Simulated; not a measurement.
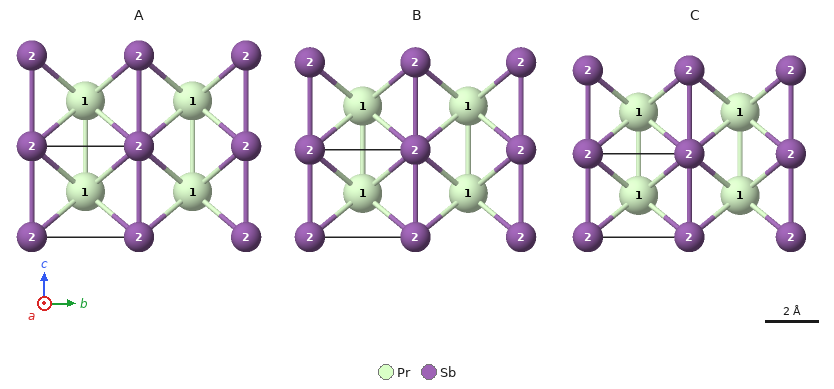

3 geometries from one relaxation of crystalline PrSb (a generated structure, set up in P4/mmm) (coarse preliminary run), in shuffled order. Style: ball-and-stick. Shown: the cell of the calculation, repeated 1 × 2 × 2 with one cell outlined, along the a axis.

Computed with an electronic-structure code, DFT PBE, scalar-relativistic, plane waves, PAW; 4f electrons in the core of a trivalent norm-conserving potential. (plane-wave cutoff 660 eV; k-point mesh 4 × 4 × 6; occupations gaussian; smearing width 0.1 eV; no spin polarisation; cell and atoms relaxed; force threshold 0.04 eV/Å; at most 70 steps)

> Order the frames from highest to lowest energy.

C, B, A. They are steps 0, 1, 4, at +0.490 eV per cell of the calculation, +59.9 meV per cell of the calculation relative to the last. The energy falls by 0.490 eV per cell of the calculation in 3 accepted moves (4 points after the start). All forces vanish by symmetry, so only the cell relaxes. The pressure goes from 17.65 to 0.16 GPa. At 1 point the geometry stayed and the basis and grid were re-selected for the new cell (energy shift of 1.0 meV per cell of the calculation at most each time). No atom moves by more than 0.005 Å relative to the cell. The volume changes by +21.4 %, with a = b 3.895 → 4.111 Å (+5.6 %), c 3.196 → 3.483 Å (+9.0 %). Some distances before and after: Pr1–Pr1 3.196 → 3.483 Å, Sb2–Sb2 3.196 → 3.483 Å, Pr1–Sb2 3.184 → 3.389 Å. The space group stays P4/mmm (No. 123).

Limits of the set-up: the k-point mesh may be coarse for a cell with partly filled bands.

The PBE cell relaxation behind this (2 atoms in its input) took 29 s (wall time) on one thread of Intel Xeon at 2.5 GHz (Skylake/Cascade Lake), with a peak memory of 0.37 GiB. The command was `dft run input.yaml --threads 1 --pin off --max-ram 2560MiB --backend cpu --events-out ev --progress --plain --runs-dir out`. The host was shared with other jobs. The program was a development build.
